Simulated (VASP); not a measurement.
**GaSb: geometry relaxation**

The run: geometry relaxation of GaSb (Fm-3m, 2 atoms in the cell). Method and program: DFT, plane waves, PAW, settings varied from a LDA run (VASP 6.6.1).

The structure was built on a prototype by a generator. Some settings of this run were made unusual or wrong on purpose. The geometry comes from this level: PBE.

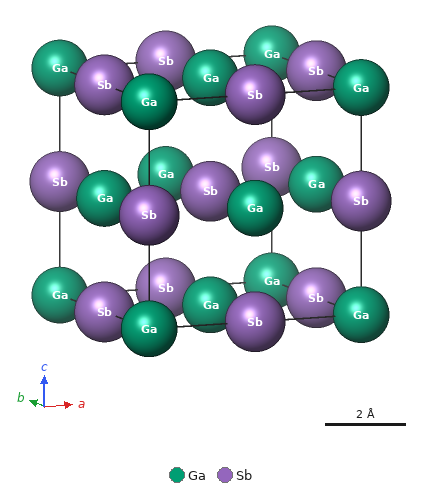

**Figure 1.** The input geometry (spheres-only view of the cell 4 times as large as that of the calculation, set on its symmetry axes, seen slightly off an axis). An atom can appear more than once, as a periodic image.

### INCAR
```
ENCUT = 600.000000
SIGMA = 0.020000
EDIFF = 1.00e-07
EDIFFG = -5.00e-03
GGA = CA
PREC = Accurate
ISIF = 3
ISMEAR = -1
NBANDS = 16
LASPH = .TRUE.
LCHARG = .FALSE.
LWAVE = .FALSE.
LREAL = .FALSE.
NELM = 77
NSW = 30
POTIM = 2.0
IBRION = 1
```

### KPOINTS
```
KPOINTS created by Atomic Simulation Environment
0
Gamma
8 8 8
0 0 0
```

### POSCAR
```
Ga Sb
 1.0000000000000000
    -0.0000000000000000    2.9025052248746062    2.9025052248746062
     2.9025052248746062    0.0000000000000000    2.9025052248746062
     2.9025052248746062    2.9025052248746062   -0.0000000000000000
 Ga  Sb
   1   1
Cartesian
 -0.0000000000000000 -0.0000000000000000 -0.0000000000000000
  2.9025052248746062  2.9025052248746062  2.9025052248746062
```

Machine: 1 CPU thread, shared host.

Launch command:
```bash
mpirun -np 1 vasp_std
```

### OSZICAR
```
N       E                     dE             d eps       ncg     rms          rms(c)
DAV:   1     0.851727055684E+02    0.85173E+02   -0.93323E+03   944   0.161E+03
DAV:   2    -0.186196624199E+01   -0.87035E+02   -0.84043E+02  1064   0.326E+02
DAV:   3    -0.826390253497E+01   -0.64019E+01   -0.63809E+01  1168   0.669E+01
DAV:   4    -0.836946520363E+01   -0.10556E+00   -0.10554E+00  1064   0.920E+00
DAV:   5    -0.837193162976E+01   -0.24664E-02   -0.24664E-02  1136   0.132E+00    0.243E+00
DAV:   6    -0.834756591959E+01    0.24366E-01   -0.45657E-02  1208   0.356E+00    0.135E+00
DAV:   7    -0.834215132458E+01    0.54146E-02   -0.84413E-03  1400   0.109E+00    0.270E-01
DAV:   8    -0.834168433242E+01    0.46699E-03   -0.12145E-03  1208   0.498E-01    0.401E-02
DAV:   9    -0.834168750466E+01   -0.31722E-05   -0.55774E-05  1168   0.838E-02    0.816E-03
DAV:  10    -0.834168705126E+01    0.45340E-06   -0.58714E-06  1240   0.349E-02    0.129E-03
DAV:  11    -0.834168707608E+01   -0.24811E-07   -0.46562E-07  1104   0.480E-03
   1 F= -.83416871E+01 E0= -.83411704E+01  d E =-.834169E+01
       N       E                     dE             d eps       ncg     rms          rms(c)
DAV:   1    -0.449853739593E+02   -0.36644E+02   -0.28220E+02  1136   0.188E+02    0.507E+01
DAV:   2    -0.204317912515E+02    0.24554E+02   -0.32401E+02   960   0.607E+02    0.110E+01
DAV:   3    -0.903224771056E+01    0.11400E+02   -0.33530E+01  1152   0.664E+01    0.697E+00
DAV:   4    -0.720489982835E+01    0.18273E+01   -0.99384E+00  1160   0.524E+01    0.342E+00
DAV:   5    -0.682503854616E+01    0.37986E+00   -0.13703E+00  1192   0.309E+01    0.221E+00
DAV:   6    -0.679576432947E+01    0.29274E-01   -0.15879E-01  1336   0.504E+00    0.897E-01
DAV:   7    -0.678761909492E+01    0.81452E-02   -0.19659E-02  1176   0.258E+00    0.145E-01
DAV:   8    -0.678697592062E+01    0.64317E-03   -0.28190E-03  1376   0.957E-01    0.284E-02
DAV:   9    -0.678698684709E+01   -0.10926E-04   -0.58501E-04  1240   0.560E-01    0.263E-02
DAV:  10    -0.678695796265E+01    0.28884E-04   -0.19738E-04  1184   0.280E-01    0.975E-03
DAV:  11    -0.678695840495E+01   -0.44230E-06   -0.68967E-06  1016   0.217E-02    0.240E-03
DAV:  12    -0.678695836580E+01    0.39150E-07   -0.59512E-07  1248   0.169E-02
   2 F= -.67869584E+01 E0= -.67861341E+01  d E =0.155473E+01
       N       E                     dE             d eps       ncg     rms          rms(c)
DAV:   1    -0.272626332474E+02   -0.20476E+02   -0.35742E+02  1096   0.494E+02    0.231E+01
DAV:   2    -0.132664745645E+02    0.13996E+02   -0.20913E+01  1152   0.590E+01    0.119E+01
DAV:   3    -0.877685233146E+01    0.44896E+01   -0.82555E+00  1176   0.404E+01    0.130E+00
DAV:   4    -0.843765503221E+01    0.33920E+00   -0.97078E-01  1176   0.159E+01    0.937E-01
DAV:   5    -0.839613648225E+01    0.41519E-01   -0.71272E-02  1104   0.405E+00    0.273E-01
DAV:   6    -0.839141845805E+01    0.47180E-02   -0.89119E-03  1208   0.131E+00    0.155E-01
DAV:   7    -0.838942717272E+01    0.19913E-02   -0.81436E-03  1176   0.147E+00    0.333E-02
DAV:   8    -0.838943895137E+01   -0.11779E-04   -0.38198E-04  1192   0.284E-01    0.138E-02
DAV:   9    -0.838943282798E+01    0.61234E-05   -0.57309E-05  1168   0.119E-01    0.391E-03
DAV:  10    -0.838943303137E+01   -0.20339E-06   -0.31723E-06  1136   0.163E-02    0.141E-03
DAV:  11    -0.838943303340E+01   -0.20345E-08   -0.29049E-07   952   0.707E-03
   3 F= -.83894330E+01 E0= -.83889879E+01  d E =-.160247E+01
       N       E                     dE             d eps       ncg     rms          rms(c)
DAV:   1    -0.845123169760E+01   -0.61799E-01   -0.69000E-01  1120   0.126E+01    0.135E+00
DAV:   2    -0.840783532325E+01    0.43396E-01   -0.79630E-02  1144   0.516E+00    0.605E-01
DAV:   3    -0.839738692844E+01    0.10448E-01   -0.90592E-03  1176   0.144E+00    0.151E-01
DAV:   4    -0.839616292327E+01    0.12240E-02   -0.97864E-04  1264   0.360E-01    0.410E-02
DAV:   5    -0.839607511799E+01    0.87805E-04   -0.57377E-05  1120   0.901E-02    0.137E-02
DAV:   6    -0.839607040869E+01    0.47093E-05   -0.56315E-06  1304   0.314E-02    0.246E-03
DAV:   7    -0.839607037689E+01    0.31799E-07   -0.78446E-08   720   0.329E-03
   4 F= -.83960704E+01 E0= -.83956358E+01  d E =-.663734E-02
       N       E                     dE             d eps       ncg     rms          rms(c)
DAV:   1    -0.840926558669E+01   -0.13195E-01   -0.15649E-01  1112   0.611E+00    0.639E-01
DAV:   2    -0.839951878639E+01    0.97468E-02   -0.17488E-02  1144   0.239E+00    0.288E-01
DAV:   3    -0.839714007589E+01    0.23787E-02   -0.21336E-03  1192   0.712E-01    0.696E-02
DAV:   4    -0.839686833045E+01    0.27175E-03   -0.22670E-04  1264   0.180E-01    0.190E-02
DAV:   5    -0.839684884051E+01    0.19490E-04   -0.12550E-05  1080   0.421E-02    0.620E-03
DAV:   6    -0.839684792860E+01    0.91190E-06   -0.15430E-06  1312   0.177E-02    0.108E-03
DAV:   7    -0.839684791003E+01    0.18573E-07   -0.47974E-08   632   0.296E-03
   5 F= -.83968479E+01 E0= -.83964162E+01  d E =-.777533E-03
```

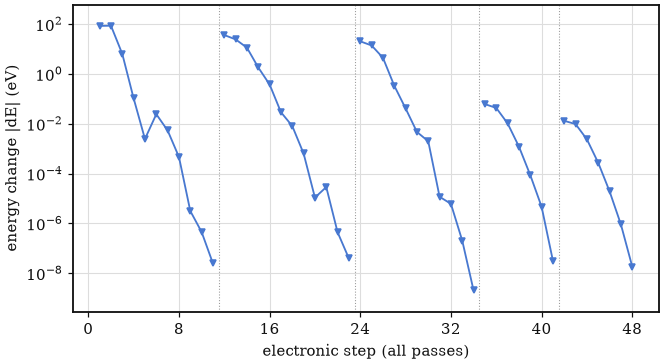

**Figure 2.** Convergence of the self-consistent field: energy change |dE| against the electronic step. Each stretch between dotted lines is the SCF of one geometry step of a relaxation. The 5 ionic steps take 7 to 12 electronic steps each. The density is held fixed in the first few steps, and dE rises again when its update begins.

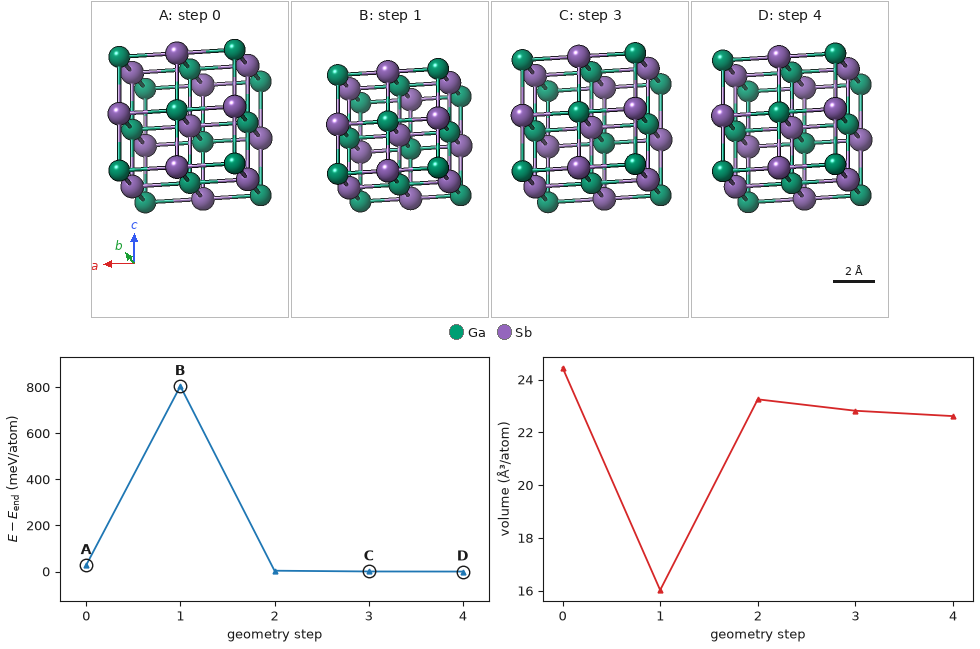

**Figure 3.** Frames of the relaxation (ball-and-stick view of the cell 4 times as large as that of the calculation, set on its symmetry axes, seen at an oblique angle) above the curves, on which the letters mark them (steps are counted from 0).

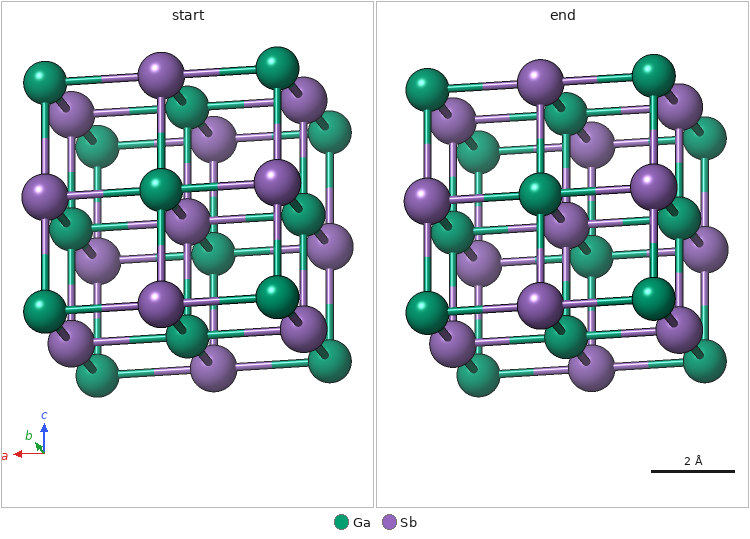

**Figure 4.** Before (left) and after (right) the relaxation, at one scale (ball-and-stick view of the cell 4 times as large as that of the calculation, set on its symmetry axes, seen at an oblique angle). The atoms keep their places relative to the cell (all moves are under 0.005 Å). The volume changes by −7.5 %, with a = b = c 5.805 → 5.656 Å (−2.6 %). Distances before and after: Ga1–Sb2 2.903 → 2.828 Å. The space group stays Fm-3m (No. 225). The energy falls by 27.6 meV per atom in 4 geometry steps. All forces vanish by symmetry, so only the cell relaxes. (Atoms are counted from 1 in the order of the input.)

### Parts of OUTCAR
```
k-points           NKPTS =     29   k-points in BZ     NKDIM =     29   number of bands    NBANDS=     16

   NELECT =      18.0000    total number of electrons

   dimension x,y,z NGX =    36 NGY =   36 NGZ =   36
   dimension x,y,z NGXF=    72 NGYF=   72 NGZF=   72

  energy-cutoff  :      600.00
  volume of cell :       45.23
      direct lattice vectors                 reciprocal lattice vectors
     0.000000000  2.827953664  2.827953664    -0.176806292  0.176806292  0.176806292
     2.827953664  0.000000000  2.827953664     0.176806292 -0.176806292  0.176806292
     2.827953664  2.827953664  0.000000000     0.176806292  0.176806292 -0.176806292

 k-points in reciprocal lattice and weights: KPOINTS created by Atomic Simulation Env
   0.00000000  0.00000000  0.00000000       0.002
   0.12500000  0.00000000  0.00000000       0.016
   0.25000000  0.00000000  0.00000000       0.016
   0.37500000  0.00000000  0.00000000       0.016
   0.50000000  0.00000000  0.00000000       0.008
   0.12500000  0.12500000  0.00000000       0.012
   0.25000000  0.12500000  0.00000000       0.047
   0.37500000  0.12500000  0.00000000       0.047
   0.50000000  0.12500000  0.00000000       0.047
  -0.37500000  0.12500000  0.00000000       0.047
  -0.25000000  0.12500000  0.00000000       0.047
  -0.12500000  0.12500000  0.00000000       0.023
   0.25000000  0.25000000  0.00000000       0.012
   0.37500000  0.25000000  0.00000000       0.047
   0.50000000  0.25000000  0.00000000       0.047
  -0.37500000  0.25000000  0.00000000       0.047
  -0.25000000  0.25000000  0.00000000       0.023
   0.37500000  0.37500000  0.00000000       0.012
   0.50000000  0.37500000  0.00000000       0.047
  -0.37500000  0.37500000  0.00000000       0.023
   0.50000000  0.50000000  0.00000000       0.006
   0.37500000  0.25000000  0.12500000       0.047
   0.50000000  0.25000000  0.12500000       0.094
  -0.37500000  0.25000000  0.12500000       0.047
   0.50000000  0.37500000  0.12500000       0.047
  -0.37500000  0.37500000  0.12500000       0.094
  -0.25000000  0.37500000  0.12500000       0.047
  -0.37500000  0.50000000  0.12500000       0.023
  -0.25000000  0.50000000  0.25000000       0.012

 E-fermi :   6.8337

 k-point     1 :       0.0000    0.0000    0.0000
  band No.  band energies     occupation
      1      -7.9958      2.00000
      2      -7.9958      2.00000
      3      -7.9714      2.00000
      4      -7.9714      2.00000
      5      -7.9714      2.00000
      6      -5.3500      2.00000
      7       7.1212      0.00000
      8       7.1212      0.00000
      9       7.1212      0.00000
     10       7.2156      0.00000
     11      13.3493      0.00000
     12      13.3493      0.00000
     13      13.3493      0.00000
     14      13.3610      0.00000
     15      13.3610      0.00000
     16      13.3610      0.00000

 k-point     2 :       0.1250    0.0000    0.0000
  band No.  band energies     occupation
      1      -7.9991      2.00000
      2      -7.9991      2.00000
      3      -7.9718      2.00000
      4      -7.9692      2.00000
      5      -7.9692      2.00000
      6      -5.1407      2.00000
      7       4.8650      2.00000
      8       7.1154      0.00000
      9       7.1154      0.00000
     10       8.8687      0.00000
     11      12.3097      0.00000
     12      12.3097      0.00000
     13      12.6255      0.00000
     14      13.2668      0.00000
     15      13.7751      0.00000
     16      13.7751      0.00000

 k-point     3 :       0.2500    0.0000    0.0000
  band No.  band energies     occupation
      1      -8.0080      2.00000
      2      -8.0080      2.00000
      3      -7.9734      2.00000
      4      -7.9631      2.00000
      5      -7.9631      2.00000
      6      -4.5224      2.00000
      7       2.5027      2.00000
      8       7.1606      0.00000
      9       7.1606      0.00000
     10       9.4664      0.00000
     11      10.8176      0.00000
     12      10.8176      0.00000
     13      11.5280      0.00000
     14      14.2687      0.00000
     15      14.9415      0.00000
     16      14.9415      0.00000

 k-point     4 :       0.3750    0.0000    0.0000
  band No.  band energies     occupation
      1      -8.0174      2.00000
      2      -8.0174      2.00000
      3      -7.9755      2.00000
      4      -7.9565      2.00000
      5      -7.9565      2.00000
      6      -3.5580      2.00000
      7       0.4142      2.00000
      8       7.3332      0.00000
      9       7.3332      0.00000
     10       9.6015      0.00000
     11       9.6518      0.00000
     12       9.6518      0.00000
     13      10.5728      0.00000
     14      16.3555      0.00000
     15      16.6955      0.00000
     16      16.6955      0.00000

 k-point     5 :       0.5000    0.0000    0.0000
  band No.  band energies     occupation
      1      -8.0213      2.00000
      2      -8.0213      2.00000
      3      -7.9765      2.00000
      4      -7.9536      2.00000
      5      -7.9536      2.00000
      6      -2.7846      2.00000
      7      -0.7449      2.00000
      8       7.4862      0.00000
      9       7.4862      0.00000
     10       9.1518      0.00000
     11       9.1518      0.00000
     12       9.8183      0.00000
     13      10.0283      0.00000
     14      18.6276      0.00000
     15      18.6276      0.00000
     16      18.6800      0.00000

 [... the levels of 23 k-points are left out ...]

 k-point    29 :      -0.2500    0.5000    0.2500
  band No.  band energies     occupation
      1      -8.0688      2.00000
      2      -8.0046      2.00000
      3      -7.9659      2.00000
      4      -7.9659      2.00000
      5      -7.9421      2.00000
      6      -1.6973      2.00000
      7       0.9373      2.00000
      8       2.6441      2.00000
      9       2.6441      2.00000
     10       9.2881      0.00000
     11      10.3862      0.00000
     12      13.7673      0.00000
     13      13.7673      0.00000
     14      17.4711      0.00000
     15      17.4711      0.00000
     16      20.8150      0.00000

  Total        0.0009671      0.0009671      0.0009671      0.0000000     -0.0000000      0.0000000
  in kB        0.0342546      0.0342546      0.0342546      0.0000000     -0.0000000      0.0000000
  external PRESSURE =       0.0342546 kB  Pullay stress =       0.0000000 kB

 POSITION                                       TOTAL-FORCE (eV/Angst)
 -----------------------------------------------------------------------------------
      0.00000      0.00000     -0.00000         0.000000     -0.000000      0.000000
      2.82795      2.82795      2.82795         0.000000      0.000000     -0.000000
 -----------------------------------------------------------------------------------
    total drift:                               -0.000000      0.000000      0.000000

  FREE ENERGIE OF THE ION-ELECTRON SYSTEM (eV)
  ---------------------------------------------------
  free  energy   TOTEN  =        -8.3968479100 eV

  energy  without entropy=       -8.3959844258  energy(sigma->0) =       -8.39641617
```

### CONTCAR
```
Ga Sb
   1.00000000000000
     0.0000000000000000    2.8279536641757312    2.8279536641757312
     2.8279536641757312    0.0000000000000000    2.8279536641757312
     2.8279536641757312    2.8279536641757312    0.0000000000000000
  Ga              Sb
     1     1
Direct
    -0.0000000000000000   -0.0000000000000000    0.0000000000000000
     0.5000000000000000    0.5000000000000000    0.5000000000000000

  0.00000000E+00  0.00000000E+00  0.00000000E+00
  0.00000000E+00  0.00000000E+00  0.00000000E+00
```

### Trajectory as extended XYZ (Å, eV, eV/Å), 5 frames, from step=None to step=None
```
2
Lattice="0.0000 2.9025 2.9025 2.9025 0.0000 2.9025 2.9025 2.9025 0.0000" Properties=species:S:1:pos:R:3:forces:R:3 step=None energy=-8.34169
Ga    0.0000    0.0000    0.0000    0.0000   0.0000   0.0000
Sb    2.9025    2.9025    2.9025    0.0000   0.0000   0.0000
2
Lattice="0.0000 2.5212 2.5212 2.5212 0.0000 2.5212 2.5212 2.5212 0.0000" Properties=species:S:1:pos:R:3:forces:R:3 step=None energy=-6.78696
Ga    0.0000    0.0000    0.0000    0.0000   0.0000   0.0000
Sb    2.5212    2.5212    2.5212    0.0000   0.0000   0.0000
2
Lattice="0.0000 2.8542 2.8542 2.8542 0.0000 2.8542 2.8542 2.8542 0.0000" Properties=species:S:1:pos:R:3:forces:R:3 step=None energy=-8.38943
Ga    0.0000    0.0000    0.0000    0.0000   0.0000   0.0000
Sb    2.8542    2.8542    2.8542    0.0000   0.0000   0.0000
2
Lattice="0.0000 2.8364 2.8364 2.8364 0.0000 2.8364 2.8364 2.8364 -0.0000" Properties=species:S:1:pos:R:3:forces:R:3 step=None energy=-8.39607
Ga    0.0000    0.0000    0.0000    0.0000   0.0000   0.0000
Sb    2.8364    2.8364    2.8364    0.0000   0.0000   0.0000
2
Lattice="0.0000 2.8280 2.8280 2.8280 0.0000 2.8280 2.8280 2.8280 0.0000" Properties=species:S:1:pos:R:3:forces:R:3 step=None energy=-8.39685
Ga    0.0000    0.0000    0.0000    0.0000   0.0000   0.0000
Sb    2.8279    2.8279    2.8279    0.0000   0.0000   0.0000
```

### Outcome

```json
{"quantity": "outcome", "value": "converged"}
{"quantity": "space group (tolerance 0.01 Å)", "value": "Fm-3m (225)"}
{"quantity": "electrons treated", "value": "18"}
{"quantity": "free energy", "value": "−8.3968 eV"}
{"quantity": "Fermi energy", "value": "6.834 eV"}
{"quantity": "pressure", "value": "0.00 GPa"}
{"quantity": "final volume", "value": "45.23 Å³"}
{"quantity": "largest force (length of the vector) at the end", "value": "under 0.001 eV/Å"}
{"quantity": "final cell", "value": "a = 3.999 Å, b = 3.999 Å, c = 3.999 Å, α = 60.00°, β = 60.00°, γ = 60.00°"}
{"quantity": "wall time", "value": "1.7 min"}
{"quantity": "peak memory", "value": "0.2 GiB"}
```

### Diagnosis

Some settings of this run were drawn to be unusual or wrong (NELM = 77; NSW = 30; POTIM = 2.0; IBRION = 1). It converged; results that depend on the unusual settings are not reference values. The volume changed by more than 5 % on the plane waves of the start, so the result carries a basis error; a second relaxation from the end is advised.

Hardware used: one MPI rank of Intel Xeon Platinum 8488C. The machine was shared with other jobs.
